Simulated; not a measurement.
## Ti$_{2}$Ga: geometry relaxation (part 1 of 2)

The run: geometry relaxation of Ti$_{2}$Ga (P6/mmm, 3 atoms in the cell). Method and program: DFT PBE, scalar-relativistic, plane waves, PAW, no spin polarisation.

The structure was made by swapping elements on the sites of another compound; it need not be a known phase. It belongs to a series of runs on one base structure; here: ThCu2 type (P6/mmm, No. 191). Figures and captions count atoms from 1; the log counts them from 0 in places.

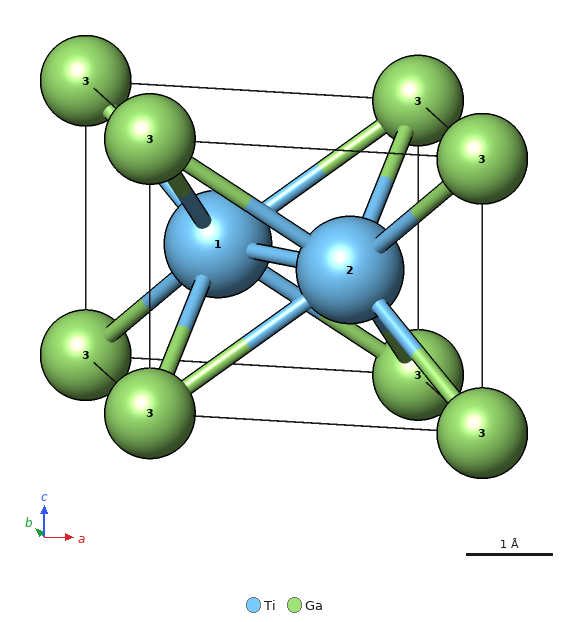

**Figure 1.** The input geometry (ball-and-stick view of the cell of the calculation, seen slightly off an axis; atoms are numbered from 1 in the order of the input).

The input:
```yaml
crystal:
  lattice:
    - [4.1187800176, 0.0, 0.0]
    - [-2.0593900088, 3.5669681279, 0.0]
    - [0.0, 0.0, 3.2516687619]
  atoms:
    - { symbol: Ti, position: [0.3333333333, 0.6666666667, 0.5] }
    - { symbol: Ti, position: [0.6666666667, 0.3333333333, 0.5] }
    - { symbol: Ga, position: [0.0, 0.0, 0.0] }
basis:
  ecutwfc: 420
kpoints:
  mp_grid: { grid: [6, 6, 6] }
hamiltonian:
  xc: pbe
scf:
  occupations: { method: gaussian, width: 0.1 }
  lower_state_search: "off"
output:
  forces: true
  stress: true
  eigenvalues: true
relax:
  adjacent_minimum: "off"
  f_tol: 0.04
  max_steps: 70
  cell: { stress_tol: 0.4 }
```

Command:
```bash
dft run input.yaml --threads 1 --pin off --max-ram 2560MiB --backend cpu --events-out ev --progress --plain --runs-dir out
```

Output:
```
Engine: dft, aarch64-unknown-linux-gnu
Pseudopotentials: kind: paw
Pseudopotential: Ti, paw, valence charge 12, recommended cutoff 420 eV (normal), Ti.paw
Pseudopotential: Ga, paw, valence charge 13, recommended cutoff 420 eV (normal), Ga.paw
Functional definition: PBE
  parameter kappa = 0.804
  parameter beta = 0.06672455060314922
  exchange = pbe_x(kappa = kappa, mu = beta*pi^2/3)
  correlation = pbe_c(beta = beta)
Crystal: 3 atoms, lattice volume = 47.772 Å³
Basis set: ecut = 420 eV, 911 PW (Γ), exchange–correlation on 60×60×48 points (8 copies of the dense FFT grid, shifted against one another)
Bands: 23, of which v1, the nominal top of the filled ones, is band 19 counted from 1 (18 counted from 0)
Symmetry: 24 space group operations
Space group: P6/mmm (ITA 191), of the structure as read, at distance tolerance 3.6e-5 Å
k-points: 28 of 216
Non-local potential: Ti, projectors of the file, l = 0: 3, l = 1: 2, l = 2: 3, l = 3: 1
Non-local potential: Ga, projectors of the file, l = 0: 2, l = 1: 2, l = 2: 3, l = 3: 1
PAW form: soft (Blöchl's): semilocal exchange-correlation on the pseudo side does not see the compensation charge
PAW one-centre angular grid: Ti, 590 points (default); XC on 64 Gauss nodes
PAW one-centre angular grid: Ga, 590 points (default); XC on 64 Gauss nodes
Initial density: superposition of atomic densities (neutral atoms: chi_scale 0, normalization atom), corrected by the library's trained network
Initial wavefunctions: pseudopotential atomic-orbital guess
Functional: x = pbe(κ = 0.804, μ = 0.2195149727645171), c = pbe(β = 0.06672455060314922)
SCF iter   1: F=—  HF=-8781.747207 eV  |F-HF|=—  |Δ(HF+E_count)|=         —  Δρ=5.51e-3  dr2=6.95e-3  ethr=1.77e-3  ⟨swp⟩=4.6  Hψ=2329  notcnv=0
preconditioner: auto → none  [metal: Δε(μ)=0.023 eV  Ē_g=9.650 eV  σ=0.100 eV  W_gap=0.13  n_scr=8 (ndim 8)  ℏωp=24.6 eV  f_vac=0.000  D(μ)=5.11/eV (n_scr^D=70)  sad-step TF]
SCF iter   2: F=—  HF=-8781.746048 eV  |F-HF|=—  |Δ(HF+E_count)|=   1.16e-3  Δρ=2.65e-3  dr2=1.89e-3  ethr=1.88e-5  ⟨swp⟩=1.2  Hψ=875  notcnv=0
SCF iter   3: F=—  HF=-8781.746089 eV  |F-HF|=—  |Δ(HF+E_count)|=   4.19e-5  Δρ=4.27e-4  dr2=4.47e-5  ethr=5.11e-6  ⟨swp⟩=2.4  Hψ=962  notcnv=0
SCF iter   4: F=—  HF=-8781.746097 eV  |F-HF|=—  |Δ(HF+E_count)|=   7.19e-6  Δρ=1.53e-4  dr2=6.14e-6  ethr=1.21e-7  ⟨swp⟩=2.0  Hψ=922  notcnv=0
SCF iter   5: F=—  HF=-8781.746094 eV  |F-HF|=—  |Δ(HF+E_count)|=   2.78e-6  Δρ=3.74e-5  dr2=6.84e-7  ethr=1.66e-8  ⟨swp⟩=2.0  Hψ=924  notcnv=0
SCF iter   6: F=-8781.746093 eV  HF=-8781.746093 eV  |F-HF|=7.54e-8  |Δ(HF+E_count)|=   5.83e-7  Δρ=7.90e-6  dr2=3.08e-8  ethr=2.70e-10  ⟨swp⟩=5.2  Hψ=2588  notcnv=0
SCF 1 converged in 6 iterations: F = -8781.746093 eV  dr2 = 3.08e-8
  greatest PAW one-centre occupation: 0.999 electrons in one spin orbital (limit 2), on the Ti atom at site 1 (counted from 0), in its partial waves of l = 0
relax step   1: F+E_penalty+E_count = -8781.74609323 eV  Δ(F+E_penalty+E_count) = +0.000e0 eV  max|allowed force component| = 4.503e-16 eV/Å  Δτ_max = 0.0000 Å  P = +4.299 GPa  Ω = 47.772 Å³  (6 SCF iters, dr2 threshold 1.00e-7 eV, accepted)
Crystal: 3 atoms, lattice volume = 47.636 Å³
Basis set: ecut = 420 eV, 917 PW (Γ), exchange–correlation on 60×60×48 points (8 copies of the dense FFT grid, shifted against one another)
Initial density: handed on by an earlier stage of this run
Initial wavefunctions: those handed on with the density
iter 1 solved again at ethr=9.26e-5 eV; its pass at ethr=3.10e-3 eV (dr2=3.43e-2 eV) is discarded
SCF iter   1: F=—  HF=-8782.201243 eV  |F-HF|=—  |Δ(HF+E_count)|=         —  Δρ=7.94e-3  dr2=3.41e-2  ethr=9.26e-5  ⟨swp⟩=2.0  Hψ=3999  notcnv=0
preconditioner: auto → none  [metal: Δε(μ)=0.031 eV  Ē_g=9.718 eV  σ=0.100 eV  W_gap=0.17  n_scr=8 (ndim 8)  ℏωp=24.7 eV  f_vac=0.000  D(μ)=4.27/eV (n_scr^D=56)]
SCF iter   2: F=—  HF=-8782.191949 eV  |F-HF|=—  |Δ(HF+E_count)|=   9.29e-3  Δρ=2.51e-3  dr2=1.08e-3  ethr=9.23e-5  ⟨swp⟩=2.0  Hψ=910  notcnv=0
SCF iter   3: F=—  HF=-8782.191984 eV  |F-HF|=—  |Δ(HF+E_count)|=   3.45e-5  Δρ=9.45e-4  dr2=1.11e-4  ethr=2.93e-6  ⟨swp⟩=2.1  Hψ=1056  notcnv=0
SCF iter   4: F=—  HF=-8782.192022 eV  |F-HF|=—  |Δ(HF+E_count)|=   3.85e-5  Δρ=1.69e-4  dr2=1.04e-5  ethr=2.99e-7  ⟨swp⟩=2.0  Hψ=964  notcnv=0
SCF iter   5: F=—  HF=-8782.192016 eV  |F-HF|=—  |Δ(HF+E_count)|=   6.32e-6  Δρ=5.57e-5  dr2=5.87e-7  ethr=2.81e-8  ⟨swp⟩=3.0  Hψ=1011  notcnv=0
SCF iter   6: F=-8782.192016 eV  HF=-8782.192016 eV  |F-HF|=1.85e-9  |Δ(HF+E_count)|=   1.61e-7  Δρ=8.60e-6  dr2=1.81e-8  ethr=8.11e-10  ⟨swp⟩=6.4  Hψ=3208  notcnv=0
SCF 2 converged in 6 iterations: F = -8782.192016 eV  dr2 = 1.81e-8
relax step   2: F+E_penalty+E_count = -8782.19201586 eV  Δ(F+E_penalty+E_count) = -4.459e-1 eV  max|allowed force component| = 1.110e-16 eV/Å  Δτ_max = 0.0000 Å  P = +3.092 GPa  Ω = 47.636 Å³  energy of the carried Pulay correction = +7.387e-6 eV  (6 SCF iters, dr2 threshold 3.00e-7 eV, accepted)
Crystal: 3 atoms, lattice volume = 47.603 Å³
Basis set: ecut = 420 eV, 951 PW (Γ), exchange–correlation on 60×60×48 points (8 copies of the dense FFT grid, shifted against one another)
iter 1 solved again at ethr=1.73e-4 eV; its pass at ethr=3.10e-3 eV (dr2=6.38e-2 eV) is discarded
SCF iter   1: F=—  HF=-8782.563241 eV  |F-HF|=—  |Δ(HF+E_count)|=         —  Δρ=1.02e-2  dr2=6.46e-2  ethr=1.73e-4  ⟨swp⟩=1.9  Hψ=4415  notcnv=0
preconditioner: auto → none  [metal: Δε(μ)=0.044 eV  Ē_g=9.724 eV  σ=0.100 eV  W_gap=0.25  n_scr=8 (ndim 8)  ℏωp=24.7 eV  f_vac=0.000  D(μ)=3.47/eV (n_scr^D=44)]
SCF iter   2: F=—  HF=-8782.543469 eV  |F-HF|=—  |Δ(HF+E_count)|=   1.98e-2  Δρ=2.16e-3  dr2=9.46e-4  ethr=1.73e-4  ⟨swp⟩=2.9  Hψ=1165  notcnv=0
SCF iter   3: F=—  HF=-8782.543591 eV  |F-HF|=—  |Δ(HF+E_count)|=   1.22e-4  Δρ=9.32e-4  dr2=1.16e-4  ethr=2.56e-6  ⟨swp⟩=2.2  Hψ=1117  notcnv=0
SCF iter   4: F=—  HF=-8782.543642 eV  |F-HF|=—  |Δ(HF+E_count)|=   5.10e-5  Δρ=1.43e-4  dr2=6.77e-6  ethr=3.14e-7  ⟨swp⟩=2.1  Hψ=1160  notcnv=0
SCF iter   5: F=—  HF=-8782.543640 eV  |F-HF|=—  |Δ(HF+E_count)|=   1.41e-6  Δρ=5.03e-5  dr2=6.52e-7  ethr=1.83e-8  ⟨swp⟩=2.3  Hψ=1272  notcnv=0
SCF iter   6: F=-8782.543640 eV  HF=-8782.543640 eV  |F-HF|=1.07e-7  |Δ(HF+E_count)|=   4.25e-9  Δρ=1.67e-5  dr2=6.72e-8  ethr=8.11e-10  ⟨swp⟩=7.6  Hψ=3553  notcnv=0
SCF 3 converged in 6 iterations: F = -8782.543640 eV  dr2 = 6.72e-8
relax step   3: F+E_penalty+E_count = -8782.54364023 eV  Δ(F+E_penalty+E_count) = -3.516e-1 eV  max|allowed force component| = 1.727e-16 eV/Å  Δτ_max = 0.0000 Å  P = +1.801 GPa  Ω = 47.603 Å³  energy of the carried Pulay correction = -9.610e-6 eV  (6 SCF iters, dr2 threshold 3.00e-7 eV, accepted)
Crystal: 3 atoms, lattice volume = 47.157 Å³
Basis set: ecut = 420 eV, 939 PW (Γ), exchange–correlation on 60×60×48 points (8 copies of the dense FFT grid, shifted against one another)
iter 1 solved again at ethr=1.80e-4 eV; its pass at ethr=3.10e-3 eV (dr2=6.65e-2 eV) is discarded
SCF iter   1: F=—  HF=-8782.753579 eV  |F-HF|=—  |Δ(HF+E_count)|=         —  Δρ=1.10e-2  dr2=6.75e-2  ethr=1.80e-4  ⟨swp⟩=2.0  Hψ=4887  notcnv=0
preconditioner: auto → none  [metal: Δε(μ)=0.021 eV  Ē_g=9.716 eV  σ=0.100 eV  W_gap=0.12  n_scr=8 (ndim 8)  ℏωp=24.8 eV  f_vac=0.000  D(μ)=4.18/eV (n_scr^D=56)]
SCF iter   2: F=—  HF=-8782.732345 eV  |F-HF|=—  |Δ(HF+E_count)|=   2.12e-2  Δρ=2.36e-3  dr2=1.34e-3  ethr=1.80e-4  ⟨swp⟩=2.0  Hψ=889  notcnv=0
SCF iter   3: F=—  HF=-8782.733074 eV  |F-HF|=—  |Δ(HF+E_count)|=   7.28e-4  Δρ=1.25e-3  dr2=2.05e-4  ethr=3.63e-6  ⟨swp⟩=2.0  Hψ=1124  notcnv=0
SCF iter   4: F=—  HF=-8782.733128 eV  |F-HF|=—  |Δ(HF+E_count)|=   5.45e-5  Δρ=5.92e-4  dr2=1.22e-4  ethr=5.55e-7  ⟨swp⟩=2.5  Hψ=1185  notcnv=0
SCF iter   5: F=—  HF=-8782.733092 eV  |F-HF|=—  |Δ(HF+E_count)|=   3.56e-5  Δρ=2.49e-4  dr2=1.84e-5  ethr=3.30e-7  ⟨swp⟩=2.2  Hψ=1157  notcnv=0
SCF iter   6: F=—  HF=-8782.733085 eV  |F-HF|=—  |Δ(HF+E_count)|=   7.63e-6  Δρ=6.15e-5  dr2=1.05e-6  ethr=4.98e-8  ⟨swp⟩=2.9  Hψ=1216  notcnv=0
SCF iter   7: F=-8782.733084 eV  HF=-8782.733085 eV  |F-HF|=1.69e-7  |Δ(HF+E_count)|=   2.21e-7  Δρ=2.17e-5  dr2=1.37e-7  ethr=8.11e-10  ⟨swp⟩=7.6  Hψ=3592  notcnv=0
SCF 4 converged in 7 iterations: F = -8782.733084 eV  dr2 = 1.37e-7
relax step   4: F+E_penalty+E_count = -8782.73308437 eV  Δ(F+E_penalty+E_count) = -1.894e-1 eV  max|allowed force component| = 6.785e-17 eV/Å  Δτ_max = 0.0000 Å  P = +2.224 GPa  Ω = 47.157 Å³  energy of the carried Pulay correction = +7.229e-5 eV  (7 SCF iters, dr2 threshold 3.00e-7 eV, accepted)
Crystal: 3 atoms, lattice volume = 48.093 Å³
iter 1 solved again at ethr=8.02e-5 eV; its pass at ethr=3.10e-3 eV (dr2=2.97e-2 eV) is discarded
SCF iter   1: F=—  HF=-8782.783874 eV  |F-HF|=—  |Δ(HF+E_count)|=         —  Δρ=7.50e-3  dr2=3.01e-2  ethr=8.02e-5  ⟨swp⟩=2.2  Hψ=4627  notcnv=0
preconditioner: auto → none  [metal: Δε(μ)=0.012 eV  Ē_g=9.742 eV  σ=0.100 eV  W_gap=0.07  n_scr=8 (ndim 8)  ℏωp=24.5 eV  f_vac=0.000  D(μ)=4.23/eV (n_scr^D=56)]
SCF iter   2: F=—  HF=-8782.775156 eV  |F-HF|=—  |Δ(HF+E_count)|=   8.72e-3  Δρ=2.19e-3  dr2=1.22e-3  ethr=8.02e-5  ⟨swp⟩=2.2  Hψ=936  notcnv=0
SCF iter   3: F=—  HF=-8782.775119 eV  |F-HF|=—  |Δ(HF+E_count)|=   3.69e-5  Δρ=7.69e-4  dr2=9.14e-5  ethr=3.30e-6  ⟨swp⟩=2.4  Hψ=1197  notcnv=0
SCF iter   4: F=—  HF=-8782.775153 eV  |F-HF|=—  |Δ(HF+E_count)|=   3.44e-5  Δρ=1.76e-4  dr2=1.42e-5  ethr=2.47e-7  ⟨swp⟩=2.5  Hψ=1249  notcnv=0
SCF iter   5: F=—  HF=-8782.775147 eV  |F-HF|=—  |Δ(HF+E_count)|=   5.57e-6  Δρ=4.97e-5  dr2=6.99e-7  ethr=3.83e-8  ⟨swp⟩=3.0  Hψ=1119  notcnv=0
SCF iter   6: F=-8782.775148 eV  HF=-8782.775147 eV  |F-HF|=1.32e-8  |Δ(HF+E_count)|=   6.45e-9  Δρ=1.14e-5  dr2=3.14e-8  ethr=8.11e-10  ⟨swp⟩=8.1  Hψ=3702  notcnv=0
SCF 5 converged in 6 iterations: F = -8782.775148 eV  dr2 = 3.14e-8
relax step   5: F+E_penalty+E_count = -8782.77514750 eV  Δ(F+E_penalty+E_count) = -4.206e-2 eV  max|allowed force component| = 2.899e-16 eV/Å  Δτ_max = 0.0000 Å  P = -0.188 GPa  Ω = 48.093 Å³  energy of the carried Pulay correction = -1.652e-4 eV  (6 SCF iters, dr2 threshold 3.00e-7 eV, accepted)
Crystal: 3 atoms, lattice volume = 47.960 Å³
iter 1 solved again at ethr=2.12e-6 eV; its pass at ethr=3.10e-3 eV (dr2=7.86e-4 eV) is discarded
SCF iter   1: F=—  HF=-8782.775509 eV  |F-HF|=—  |Δ(HF+E_count)|=         —  Δρ=1.18e-3  dr2=8.40e-4  ethr=2.12e-6  ⟨swp⟩=3.0  Hψ=4554  notcnv=0
preconditioner: auto → none  [metal: Δε(μ)=0.019 eV  Ē_g=9.697 eV  σ=0.100 eV  W_gap=0.11  n_scr=8 (ndim 8)  ℏωp=24.6 eV  f_vac=0.000  D(μ)=3.86/eV (n_scr^D=44)]
SCF iter   2: F=—  HF=-8782.775264 eV  |F-HF|=—  |Δ(HF+E_count)|=   2.45e-4  Δρ=3.20e-4  dr2=2.89e-5  ethr=2.12e-6  ⟨swp⟩=2.0  Hψ=778  notcnv=0
SCF iter   3: F=—  HF=-8782.775273 eV  |F-HF|=—  |Δ(HF+E_count)|=   9.45e-6  Δρ=1.51e-4  dr2=3.54e-6  ethr=7.80e-8  ⟨swp⟩=2.0  Hψ=1161  notcnv=0
SCF iter   4: F=—  HF=-8782.775273 eV  |F-HF|=—  |Δ(HF+E_count)|=   6.97e-8  Δρ=5.36e-5  dr2=7.03e-7  ethr=9.57e-9  ⟨swp⟩=3.2  Hψ=1511  notcnv=0
iter 5 did not close the SCF: its close was put off for the readings that it lacked (scf_convergence_deferred on its scf_iter line)
SCF iter   5: F=-8782.775273 eV  HF=-8782.775273 eV  |F-HF|=2.21e-8  |Δ(HF+E_count)|=   7.09e-8  Δρ=9.41e-6  dr2=2.64e-8  ethr=1.90e-9  ⟨swp⟩=2.6  Hψ=1149  notcnv=0
SCF iter   6: F=-8782.775273 eV  HF=-8782.775273 eV  |F-HF|=4.55e-10  |Δ(HF+E_count)|=   6.02e-9  Δρ=2.78e-6  dr2=1.82e-9  ethr=7.13e-11  ⟨swp⟩=4.4  Hψ=3420  notcnv=0
SCF 6 converged in 6 iterations: F = -8782.775273 eV  dr2 = 1.82e-9
relax step   6: F+E_penalty+E_count = -8782.77527312 eV  Δ(F+E_penalty+E_count) = -1.256e-4 eV  max|allowed force component| = 2.961e-16 eV/Å  Δτ_max = 0.0000 Å  P = +0.118 GPa  Ω = 47.960 Å³  energy of the carried Pulay correction = -1.364e-4 eV  (6 SCF iters, dr2 threshold 3.00e-7 eV, accepted)
Crystal: 3 atoms, lattice volume = 47.825 Å³
iter 1 solved again at ethr=4.16e-7 eV; its pass at ethr=3.10e-3 eV (dr2=1.54e-4 eV) is discarded
SCF iter   1: F=—  HF=-8782.775329 eV  |F-HF|=—  |Δ(HF+E_count)|=         —  Δρ=5.54e-4  dr2=1.59e-4  ethr=4.16e-7  ⟨swp⟩=3.0  Hψ=4310  notcnv=0
preconditioner: auto → none  [metal: Δε(μ)=0.038 eV  Ē_g=9.702 eV  σ=0.100 eV  W_gap=0.21  n_scr=8 (ndim 8)  ℏωp=24.6 eV  f_vac=0.000  D(μ)=4.03/eV (n_scr^D=44)]
SCF iter   2: F=—  HF=-8782.775291 eV  |F-HF|=—  |Δ(HF+E_count)|=   3.78e-5  Δρ=1.58e-4  dr2=6.06e-6  ethr=4.16e-7  ⟨swp⟩=2.5  Hψ=1028  notcnv=0
SCF iter   3: F=—  HF=-8782.775291 eV  |F-HF|=—  |Δ(HF+E_count)|=   1.65e-7  Δρ=6.34e-5  dr2=8.58e-7  ethr=1.64e-8  ⟨swp⟩=2.4  Hψ=1210  notcnv=0
iter 4 did not close the SCF: its close was put off for the readings that it lacked (scf_convergence_deferred on its scf_iter line)
SCF iter   4: F=-8782.775291 eV  HF=-8782.775291 eV  |F-HF|=1.13e-7  |Δ(HF+E_count)|=   5.81e-8  Δρ=2.13e-5  dr2=1.35e-7  ethr=2.32e-9  ⟨swp⟩=3.1  Hψ=1145  notcnv=0
iter 5 did not close the SCF: its close was put off for the readings that it lacked (scf_convergence_deferred on its scf_iter line)
SCF iter   5: F=-8782.775291 eV  HF=-8782.775291 eV  |F-HF|=1.06e-10  |Δ(HF+E_count)|=   1.35e-8  Δρ=3.44e-6  dr2=2.47e-9  ethr=3.66e-10  ⟨swp⟩=3.4  Hψ=1233  notcnv=0
SCF iter   6: F=-8782.775291 eV  HF=-8782.775291 eV  |F-HF|=4.55e-11  |Δ(HF+E_count)|=   1.35e-9  Δρ=1.14e-6  dr2=3.54e-10  ethr=6.69e-12  ⟨swp⟩=3.8  Hψ=3169  notcnv=0
SCF 7 converged in 6 iterations: F = -8782.775291 eV  dr2 = 3.54e-10
relax step   7: F+E_penalty+E_count = -8782.77529131 eV  Δ(F+E_penalty+E_count) = -1.819e-5 eV  max|allowed force component| = 1.480e-16 eV/Å  Δτ_max = 0.0000 Å  P = +0.449 GPa  Ω = 47.825 Å³  energy of the carried Pulay correction = -1.034e-4 eV  (6 SCF iters, dr2 threshold 3.00e-7 eV, rejected (line search))
Crystal: 3 atoms, lattice volume = 48.005 Å³
iter 1 solved again at ethr=3.20e-7 eV; its pass at ethr=3.10e-3 eV (dr2=1.19e-4 eV) is discarded
SCF iter   1: F=—  HF=-8782.775456 eV  |F-HF|=—  |Δ(HF+E_count)|=         —  Δρ=3.61e-4  dr2=8.35e-5  ethr=3.20e-7  ⟨swp⟩=3.0  Hψ=4278  notcnv=0
preconditioner: auto → none  [metal: Δε(μ)=0.028 eV  Ē_g=9.708 eV  σ=0.100 eV  W_gap=0.16  n_scr=8 (ndim 8)  ℏωp=24.6 eV  f_vac=0.000  D(μ)=3.96/eV (n_scr^D=44)]
SCF iter   2: F=—  HF=-8782.775443 eV  |F-HF|=—  |Δ(HF+E_count)|=   1.27e-5  Δρ=1.07e-4  dr2=3.32e-6  ethr=2.26e-7  ⟨swp⟩=2.1  Hψ=998  notcnv=0
SCF iter   3: F=—  HF=-8782.775440 eV  |F-HF|=—  |Δ(HF+E_count)|=   3.15e-6  Δρ=5.53e-5  dr2=9.35e-7  ethr=8.98e-9  ⟨swp⟩=3.2  Hψ=1278  notcnv=0
SCF iter   4: F=—  HF=-8782.775440 eV  |F-HF|=—  |Δ(HF+E_count)|=   1.19e-7  Δρ=1.66e-5  dr2=4.50e-8  ethr=2.53e-9  ⟨swp⟩=3.3  Hψ=1269  notcnv=0
SCF iter   5: F=—  HF=-8782.775440 eV  |F-HF|=—  |Δ(HF+E_count)|=   2.33e-8  Δρ=2.38e-6  dr2=9.87e-10  ethr=1.22e-10  ⟨swp⟩=2.2  Hψ=1174  notcnv=0
SCF iter   6: F=-8782.775440 eV  HF=-8782.775440 eV  |F-HF|=4.18e-11  |Δ(HF+E_count)|=   1.08e-9  Δρ=1.00e-6  dr2=3.09e-10  ethr=2.67e-12  ⟨swp⟩=6.4  Hψ=3340  notcnv=0
SCF 8 converged in 6 iterations: F = -8782.775440 eV  dr2 = 3.09e-10
relax step   8: F+E_penalty+E_count = -8782.77543995 eV  Δ(F+E_penalty+E_count) = -1.668e-4 eV  max|allowed force component| = 2.467e-17 eV/Å  Δτ_max = 0.0000 Å  P = +0.013 GPa  Ω = 48.005 Å³  energy of the carried Pulay correction = -1.464e-4 eV  (6 SCF iters, accepted)
Basis set: ecut = 420 eV, 951 PW (Γ), exchange–correlation on 64×64×40 points (8 copies of the dense FFT grid, shifted against one another)
Initial wavefunctions: pseudopotential atomic-orbital guess (no wavefunctions were taken with the density)
iter 1 solved again at ethr=9.09e-8 eV; its pass at ethr=3.10e-3 eV (dr2=3.36e-5 eV) is discarded
```

Time and hardware: the PBE cell relaxation behind this (3 atoms in its input) needed 23 s on one thread of Arm Neoverse V2, with a peak memory of 0.34 GiB. The host was shared with other jobs. The program was a development build.
